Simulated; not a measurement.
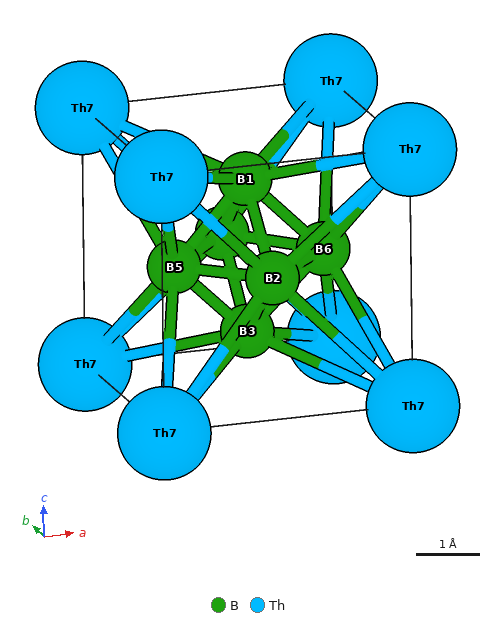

**Figure 1.** The structure (ball-and-stick view of the cell of the calculation, set on other vectors, seen slightly off an axis; atoms are numbered from 1 in the order of the input).

# ThB₆: a changed input and its effect

System: ThB₆ (7 atoms in the cell).
Method of run A: DFT, r2SCAN, dispersion d4, plane waves, PAW, no spin polarisation.

The structure is a generated one, with these elements put on the sites of a known structure type; it need not be a known phase. Text and figures count atoms from 1; the logs count them from 0 in places.

The input, run A:
```yaml
crystal:
  lattice:
    - [4.20772582, -0.08100164, -0.04222527]
    - [-0.08100164, 4.20082699, 0.02322283]
    - [-0.04222527, 0.02322283, 4.1681151]
  atoms:
    - { symbol: B, position: [0.199593, 0.500554, 0.495165] }
    - { symbol: B, position: [0.507327, 0.199518, 0.50553] }
    - { symbol: B, position: [0.793444, 0.498899, 0.496013] }
    - { symbol: B, position: [0.491488, 0.796052, 0.493434] }
    - { symbol: B, position: [0.509988, 0.493807, 0.203535] }
    - { symbol: B, position: [0.502607, 0.491714, 0.802653] }
    - { symbol: Th, position: [0.006631, 0.004528, 0.002203] }
kpoints:
  mp_grid: { grid: [4, 4, 4], shift: [0.5, 0.0, 0.5] }
magnetization:
  spin_polarized: false
scf:
  occupations: { method: fermi_dirac }
  mixing: { algorithm: broyden, beta: 0.5 }
hamiltonian:
  pseudopotentials: { kind: paw }
  xc: r2scan
  dispersion: d4
basis:
  ecutwfc: 500
output:
  forces: true
  stress: true
  eigenvalues: true
  write_density: true
  write_potential: true
  elf: true
  volumetric_format: npy
```

Command:
```bash
dft run input.yaml --threads 1 --pin off --max-ram 2560MiB --backend cpu --events-out ev --progress --plain --runs-dir out
```

Hardware: 1 thread of Arm Neoverse V2, 24 GiB of memory available, shared host.

Output, shortened to warnings, some set-up lines, iterations and results (run A):
```
Basis set: ecut = 500 eV, 1875 PW (Γ), exchange–correlation on 128×128×128 points (64 copies of the dense FFT grid, shifted against one another)
Symmetry: 1 space group operations
k-points: 32 of 64 (time reversal used)
Initial density: superposition of atomic densities (neutral atoms: chi_scale 0, normalization atom), corrected by the library's trained network
[...]
SCF iter   1: F=—  HF=-14187.909081 eV  |F-HF|=—  |Δ(HF+E_count)|=         —  Δρ=8.44e-3  dr2=9.77e-2  dr2_τ=8.75e-1  ethr=1.77e-3  ⟨swp⟩=5.1  Hψ=3432  notcnv=0
SCF iter   2: F=—  HF=-14188.022020 eV  |F-HF|=—  |Δ(HF+E_count)|=   1.13e-1  Δρ=3.99e-3  dr2=8.85e-3  dr2_τ=1.45e-3  ethr=3.26e-4  ⟨swp⟩=2.2  Hψ=1638  notcnv=0  …
SCF iter   3: F=—  HF=-14188.022963 eV  |F-HF|=—  |Δ(HF+E_count)|=   9.43e-4  Δρ=2.07e-3  dr2=1.63e-3  dr2_τ=4.43e-5  ethr=2.95e-5  ⟨swp⟩=2.0  Hψ=850  notcnv=0  …
SCF iter   4: F=—  HF=-14188.023620 eV  |F-HF|=—  |Δ(HF+E_count)|=   6.57e-4  Δρ=9.08e-4  dr2=3.21e-4  dr2_τ=1.43e-5  ethr=5.42e-6  ⟨swp⟩=1.5  Hψ=738  notcnv=0  …
SCF iter   5: F=—  HF=-14188.023815 eV  |F-HF|=—  |Δ(HF+E_count)|=   1.95e-4  Δρ=1.18e-4  dr2=8.92e-6  dr2_τ=5.98e-7  ethr=1.07e-6  ⟨swp⟩=2.8  Hψ=1240  notcnv=0  …
SCF iter   6: F=—  HF=-14188.023818 eV  |F-HF|=—  |Δ(HF+E_count)|=   3.19e-6  Δρ=4.60e-5  dr2=1.19e-6  dr2_τ=6.09e-8  ethr=2.97e-8  ⟨swp⟩=2.7  Hψ=1233  notcnv=0  …
SCF iter   7: F=—  HF=-14188.023819 eV  |F-HF|=—  |Δ(HF+E_count)|=   1.09e-6  Δρ=1.51e-5  dr2=1.61e-7  dr2_τ=4.50e-9  ethr=3.98e-9  ⟨swp⟩=2.1  Hψ=1169  notcnv=0  …
SCF iter   8: F=-14188.023819 eV  HF=-14188.023819 eV  |F-HF|=9.68e-9  |Δ(HF+E_count)|=   1.18e-7  Δρ=3.25e-6  dr2=8.89e-9  dr2_τ=1.94e-10  ethr=3.33e-10  ⟨swp⟩=12.9  Hψ=5499 …
SCF 1 converged in 8 iterations: F = -14188.023819 eV  dr2 = 8.89e-9
SCF converged after 8 iterations
Stability not checked: this state was not tested for a lower state beside it, because the mixer in use, unlike msr1, does not test its closes by its own steps (another_mixer; see scf.mixing.algorithm and scf.lower_state_search)
Free energy (F): -14188.023819 eV
Harris-Foulkes:  -14188.023819 eV  (|F-HF|=9.68e-9)
Internal energy: -14187.970459 eV  (E = F + TS)
E sigma→0 (E₀):  -14187.997139 eV
Entropy (-TS):   -0.053360 eV (-7.623 meV/atom)
Fermi energy:    13.716044 eV
--- Per-component energies (eV) ---
  E_band       = 52.013516
  E_kinetic    = 521.656988
  E_local      = -431.931307  (includes V_loc(G=0)·N_el)
  E_nonlocal   = 225.789165
  E_hartree    = 109.948232
  E_xc         = -561.302269
  E_vxc        = -442.824922  (∫ρ·V_xc dr)
  E_paw        = -12557.639240  (= ΣΔE_a)
  E_vpaw       = -61.984273  (= ΣTr[D̂ρ^β])
  E_aug_tail   = -0.000010  (compensation charges beyond the density's cutoff)
  E_vtau       = 21.411326  (kinetic-family band-sum trace: ∫τ·v_τ [+ j·A + Jᵃ·Aᵃ] dr)
  E_ewald      = -1493.774900
  E_disp       = -0.754265  (pairwise vdW)
  E_core_change = 0.037147  (= ΣΔE_core)
  E_smearing   = -0.053360  (= −TS)
  E_closure    = 0.000000  (closes the sum)
  Σ components = -14188.023819   (vs F -14188.023819, Δ=0.00e0)
--- Forces (eV/Å), atoms counted from 1 ---
  atom   1  B     -0.64232159    -0.44954243     0.13786464
  atom   2  B     -0.80049229    -1.28178023    -0.09039748
  atom   3  B      1.67818778     0.39205730     0.62361364
  atom   4  B      0.71631873     1.00513233     0.35002737
  atom   5  B     -0.87146475     0.27324915    -1.06436138
  atom   6  B      0.03429979     0.21238092     0.12888081
  atom   7  Th    -0.11452476    -0.15150077    -0.08561533
  max |Σ_I F_I| component: 1.23e-5 eV/Å
--- Stress (GPa, compression-positive) ---
      -11.534245       5.758589       2.976403
        5.758589     -12.515116      -0.108212
        2.976403      -0.108212      -8.385407
  P = ⅓ Tr σ = -10.8116 GPa (-108.116 kbar)
```

For run B the input was changed thus:
```diff
-  mixing: { algorithm: broyden, beta: 0.5 }
-  dispersion: d4
```

What does this change do to the results?

The total energies belong to different models, so their difference says nothing on which is more stable or more accurate. The pressure goes from −10.81 to −9.27 GPa. The dispersion correction adds attraction between all atoms, which pulls the cell inwards and lowers the pressure. The SCF takes 6 iterations against 8.

Output, shortened to warnings, some set-up lines, iterations and results (run B):
```
Basis set: ecut = 500 eV, 1875 PW (Γ), exchange–correlation on 128×128×128 points (64 copies of the dense FFT grid, shifted against one another)
Symmetry: 1 space group operations
k-points: 32 of 64 (time reversal used)
Initial density: superposition of atomic densities (neutral atoms: chi_scale 0, normalization atom), corrected by the library's trained network
[...]
SCF iter   1: F=—  HF=-14187.154815 eV  |F-HF|=—  |Δ(HF+E_count)|=         —  Δρ=8.44e-3  dr2=9.77e-2  dr2_τ=8.75e-1  ethr=1.77e-3  ⟨swp⟩=5.1  Hψ=3432  notcnv=0
SCF iter   2: F=—  HF=-14187.267755 eV  |F-HF|=—  |Δ(HF+E_count)|=   1.13e-1  Δρ=3.99e-3  dr2=8.85e-3  dr2_τ=1.45e-3  ethr=3.26e-4  ⟨swp⟩=2.2  Hψ=1638  notcnv=0
SCF iter   3: F=—  HF=-14187.268997 eV  |F-HF|=—  |Δ(HF+E_count)|=   1.24e-3  Δρ=1.59e-3  dr2=9.45e-4  dr2_τ=4.28e-5  ethr=2.95e-5  ⟨swp⟩=2.9  Hψ=1200  notcnv=0
SCF iter   4: F=—  HF=-14187.269532 eV  |F-HF|=—  |Δ(HF+E_count)|=   5.35e-4  Δρ=2.70e-4  dr2=4.01e-5  dr2_τ=8.54e-7  ethr=3.15e-6  ⟨swp⟩=2.6  Hψ=1230  notcnv=0
SCF iter   5: F=—  HF=-14187.269553 eV  |F-HF|=—  |Δ(HF+E_count)|=   2.10e-5  Δρ=4.37e-5  dr2=8.16e-7  dr2_τ=9.78e-8  ethr=1.34e-7  ⟨swp⟩=2.1  Hψ=1157  notcnv=0
SCF iter   6: F=-14187.269554 eV  HF=-14187.269554 eV  |F-HF|=4.36e-8  |Δ(HF+E_count)|=   5.35e-7  Δρ=1.28e-5  dr2=7.38e-8  dr2_τ=1.89e-9  ethr=3.33e-10  ⟨swp⟩=14.6  Hψ=6063  …
SCF 1 converged in 6 iterations: F = -14187.269554 eV  dr2 = 7.38e-8
SCF converged after 6 iterations
Free energy (F): -14187.269554 eV
Harris-Foulkes:  -14187.269554 eV  (|F-HF|=4.36e-8)
Internal energy: -14187.216194 eV  (E = F + TS)
E sigma→0 (E₀):  -14187.242874 eV
Entropy (-TS):   -0.053360 eV (-7.623 meV/atom)
Fermi energy:    13.716040 eV
--- Per-component energies (eV) ---
  E_band       = 52.013653
  E_kinetic    = 521.656907
  E_local      = -431.930337  (includes V_loc(G=0)·N_el)
  E_nonlocal   = 225.788409
  E_hartree    = 109.947863
  E_xc         = -561.302226
  E_vxc        = -442.824885  (∫ρ·V_xc dr)
  E_paw        = -12557.639048  (= ΣΔE_a)
  E_vpaw       = -61.984241  (= ΣTr[D̂ρ^β])
  E_aug_tail   = -0.000010  (compensation charges beyond the density's cutoff)
  E_vtau       = 21.411309  (kinetic-family band-sum trace: ∫τ·v_τ [+ j·A + Jᵃ·Aᵃ] dr)
  E_ewald      = -1493.774900
  E_core_change = 0.037147  (= ΣΔE_core)
  E_smearing   = -0.053360  (= −TS)
  E_closure    = -0.000000  (closes the sum)
  Σ components = -14187.269554   (vs F -14187.269554, Δ=0.00e0)
--- Forces (eV/Å), atoms counted from 1 ---
  atom   1  B     -0.64012951    -0.44931721     0.13801871
  atom   2  B     -0.80029077    -1.27954827    -0.09053514
  atom   3  B      1.67584979     0.39186429     0.62355225
  atom   4  B      0.71636006     1.00291693     0.35013550
  atom   5  B     -0.87141778     0.27331933    -1.06224225
  atom   6  B      0.03427324     0.21253490     0.12686068
  atom   7  Th    -0.11463073    -0.15177508    -0.08577988
  max |Σ_I F_I| component: 1.43e-5 eV/Å
--- Stress (GPa, compression-positive) ---
       -9.988511       5.760188       2.977417
        5.760188     -10.970110      -0.109227
        2.977417      -0.109227      -6.840785
  P = ⅓ Tr σ = -9.2665 GPa (-92.665 kbar)
```

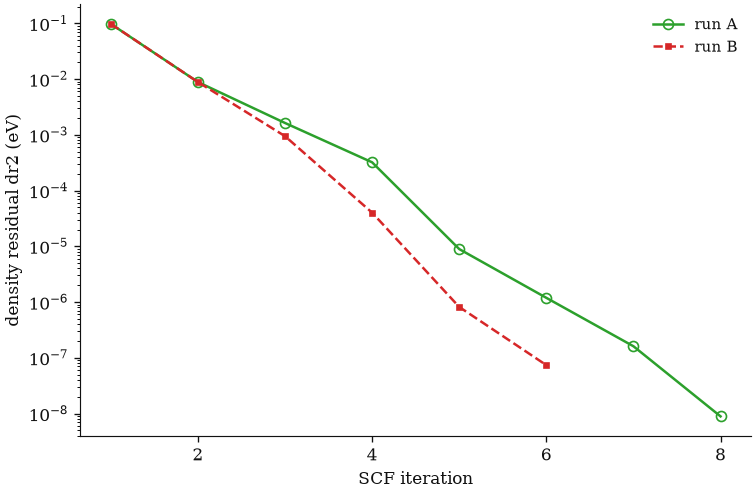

**Figure 2.** Convergence of the two runs: density residual dr2 against the SCF iteration. Run A takes 8 iterations in all, and run B takes 6.

The two runs side by side:

```tsv
quantity	run A	run B
outcome	converged	converged
free energy per atom (eV)	−2026.8605	−2026.7528
energy per atom, smearing taken to zero (eV)	−2026.8567	−2026.7490
pressure (GPa)	−10.81	−9.27
largest force (eV/Å)	1.833	1.831
SCF iterations	8	6
irreducible k-points	32	32
plane waves at Γ	1875	1875
wall time (shared host)	18 s	16 s
```

For both runs: Spin–orbit coupling is left out, which matters for Th. For run A: The cell is under a tension of 10.8 GPa at this level, so it is not at its volume of zero pressure. For run B: The cell is under a tension of 9.3 GPa at this level, so it is not at its volume of zero pressure.
